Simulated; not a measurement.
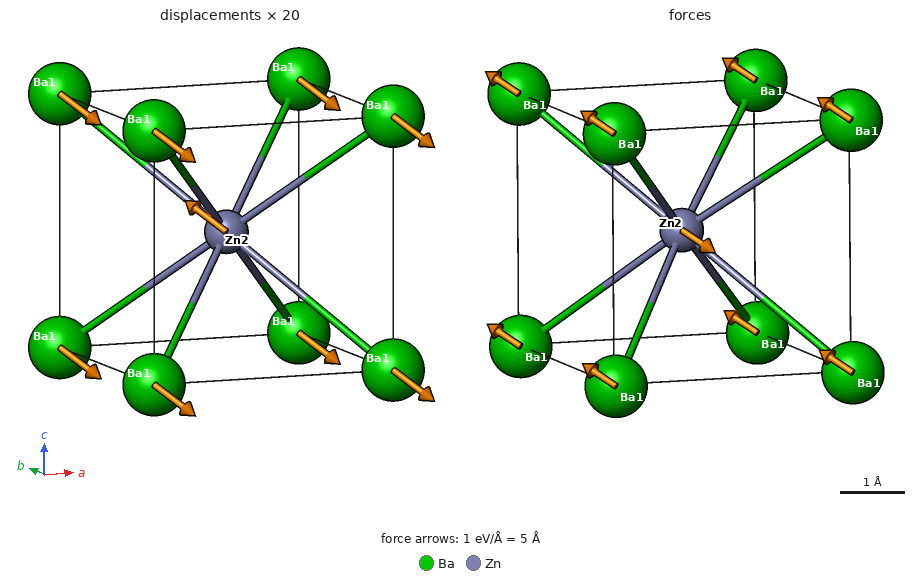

Left: solid BaZn (built on the CsCl type), with orange arrows for the displacements applied to it (without the part that the change of the cell carries along). Right: the displaced structure with the computed forces. Besides, the cell is strained by +2.0 % along [0 3 1], −0.4 % along [3 1 −3], −1.3 % along [3 −1 3] (volume +0.3 %). A ball-and-stick model of the cell of the calculation, seen slightly off an axis.

Method: DFT r2SCAN, scalar-relativistic, plane waves, PAW. (plane-wave cutoff 500 eV; k-point mesh 8 × 8 × 8; occupations gaussian; smearing width 0.05 eV; no spin polarisation)

Q: Describe the distortion and the response.

A: Atoms are displaced by 0.05 Å relative to the cell: Ba1 0.05 Å along [2 −3 −2], Zn2 0.05 Å along [−2 3 2]. No relaxation follows. It costs 4.7 meV per atom. The pressure goes from 0.0 to 0.0 GPa. The principal stresses (compression positive) are 0.4 GPa along [2 −1 2], −0.4 GPa roughly along [0 2 1], none along the third axis. The largest forces, 0.14 eV/Å, act on Ba1 and Zn2; on Ba1 it points along [−2 3 2]. The forces point straight back along the displacements (cosine −1.00). Some distances before and after: Ba–Zn 3.527 → 3.458 to 3.644 Å. The space group (tolerance 0.01 Å) goes from Pm-3m (No. 221) to P1 (No. 1).

Timing: of two timed runs behind this (r2SCAN single point; inputs of 2 atoms), the shorter needed 3.3 s of wall time and the longer 36 s, on 2 threads of Arm Neoverse V2. Launch command: `dft run input.yaml --threads 2 --pin off --max-ram 2662MiB --backend cpu --events-out ev --progress --plain --runs-dir out`. The hosts were shared, so the times are rough. The program was a development build.
